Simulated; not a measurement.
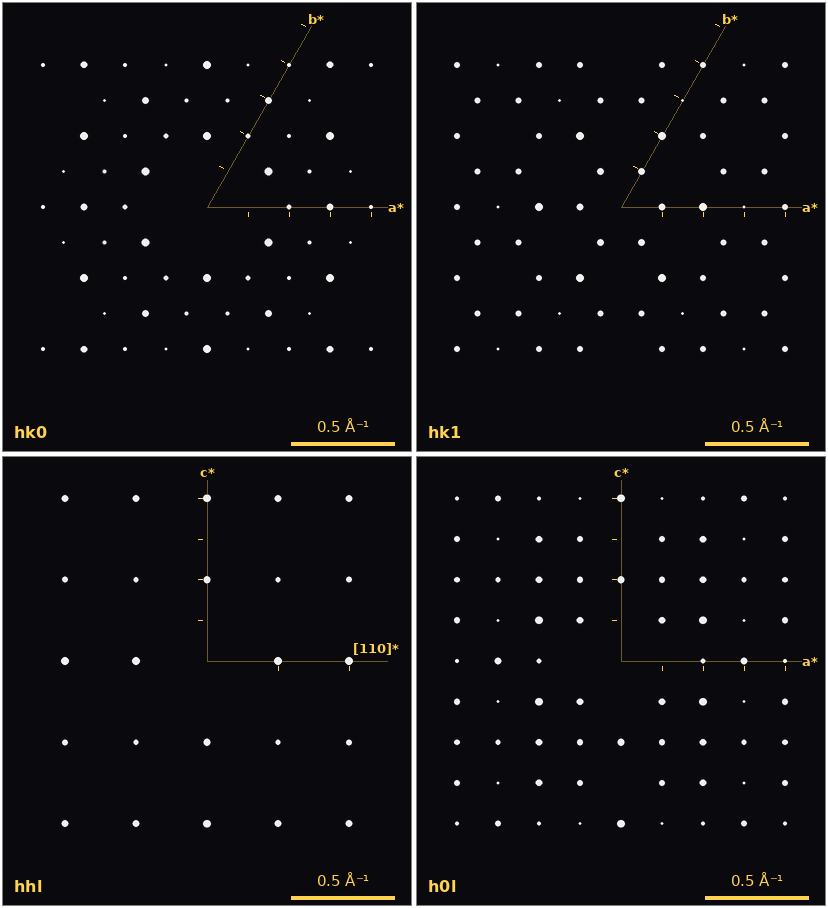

Simulated precession-type sections (X-rays; kinematic intensities, B = 0.5 Å²). The ticks mark integer indices of the conventional cell.

The compound is BaTiO3. Structure: coordinates from a relaxation with DFT, PAW plane waves, r2scan; the starting structure was generated, so it need not be a known form of this composition.

What cell do the layers give?

a* = 0.200, b* = 0.200, c* = 0.198 Å⁻¹, γ* = 60°; the cell is hexagonal with a = 5.79 Å, c = 5.06 Å (hexagonal axes).

Which reflection conditions do the layers show?

Reflections are present only under these conditions. hkl: no condition; hk0: no condition; h0l: no condition; hhl: l = 2n; 00l: l = 2n. The lattice is primitive (P). A few very weak reflections are below the display threshold.

Which space groups fit?

The intensities have Laue symmetry 6/mmm (the hk0 layer shows 6mm, hk1 shows 6mm). With these conditions the candidates are P6_3mc (No. 186), P-62c (No. 190), P6_3/mmc (No. 194). Diffraction geometry alone does not choose among them; the structure has P6_3/mmc.

The run behind this (10 atoms in its input) needed 93 s (wall time) on 2 threads of Arm Neoverse V1. The command was `dft run input.yaml --threads 2 --pin off --max-ram 3584MiB --backend cpu --events-out ev --progress --plain --runs-dir out`. The host was shared, so the time is rough. The program was a development build.
